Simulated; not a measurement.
System: GeSe.

Input file:

```
crystal:
  lattice:
    - [1.935, 1.11717277, 3.33666667]
    - [-1.935, 1.11717277, 3.33666667]
    - [0.0, -2.23434554, 3.33666667]
  atoms:
    - { symbol: Ge, position: [0.00777681, 0.00777681, 0.00777681] }
    - { symbol: Se, position: [0.47122319, 0.47122319, 0.47122319] }
basis:
  ecutwfc: 420
kpoints:
  mp_grid: { grid: [12, 12, 12] }
hamiltonian:
  xc: pbe
  dispersion: d3bj
scf:
  occupations: { method: gaussian, width: 0.02 }
output:
  forces: true
  stress: true
  eigenvalues: true
  write_density: true
  write_potential: true
  elf: true
  volumetric_format: npy
relax:
  adjacent_minimum: "off"
  f_tol: 0.005
  max_steps: 80
  cell: { stress_tol: 0.05 }
```

Run with:

```sh
dft run input.yaml --threads 1 --pin off --max-ram 2560MiB --backend cpu --events-out ev --progress --plain --runs-dir out
```

Below, planes, directions and counts refer to the conventional cell (a = 3.97 Å, b = 3.97 Å, c = 10.60 Å, α = 90.00°, β = 90.00°, γ = 120.00°).

The fields are those of the relaxed geometry.

Space group R3m; a generated structure, not necessarily the stable one.

These are results of an electronic-structure code, DFT PBE+D3(BJ), scalar-relativistic, plane waves, PAW, not measurements.

Q: What can the converged valence pseudo-density and electron localisation function tell about the bonding?

A: Ge–Se (2.66 Å): ρ at the midpoint is about 0.38 e/Å³; the ELF is about 0.60 at the midpoint.

Q: Does the calculation give a band gap?

A: It is gapped, with a Kohn–Sham gap of 0.45 eV on the k-point mesh (the band edges may lie off the mesh, which would make the gap smaller).

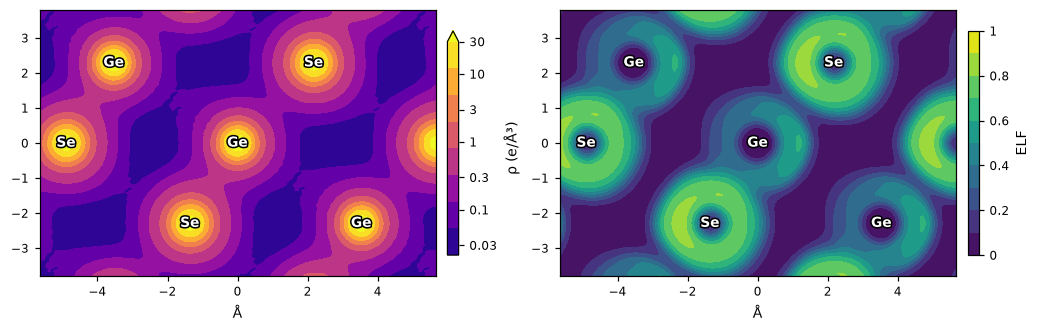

Computed valence pseudo-density and electron localisation function on the (110) plane of the conventional cell, in this order. 

In a PAW calculation such maps are meaningful between the atoms, not at the nuclei.

The PBE+D3(BJ) cell relaxation behind this (2 atoms in its input) took 6.2 min of wall time on one thread of Arm Neoverse N1, with a peak memory of 0.53 GiB. The host was shared with other jobs. The program was a development build.
